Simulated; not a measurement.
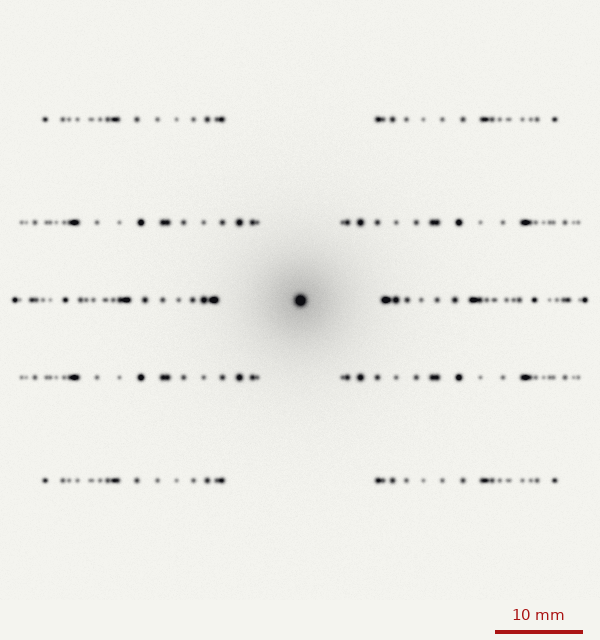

Simulated X-ray rotation photograph: Mo Kα radiation (λ = 0.7107 Å), cylindrical film of radius 30.0 mm unrolled, rotation axis vertical and normal to the beam, kinematic intensities without Lorentz or polarisation factors, the film spanning ±63° about the beam; spots down to d = 0.68 Å.

**Measure the layer lines and find the identity period along the axis.**

The first layer line lies 8.9 mm from the equator, so tan ν = 0.297, sin ν = 0.285 and the period is λ/sin ν = 2.50 Å. Further lines follow at 20.8 mm.

The crystal is Cr, space group P6_3/mmc (No. 194), a = 2.497 Å, c = 8.813 Å (hexagonal axes). Structure: the input geometry of an electronic-structure calculation (not necessarily at equilibrium); the starting structure was generated, so it need not be a known form of this composition.

**About which axis was it rotated?**

About [100] (or an equivalent direction), whose length in the conventional cell is 2.497 Å.

The calculation behind this (4 atoms in its input) took 42 s of wall time on one thread of Intel Xeon Platinum 8259CL (Skylake/Cascade Lake). The host was shared with other jobs. The program was a development build.
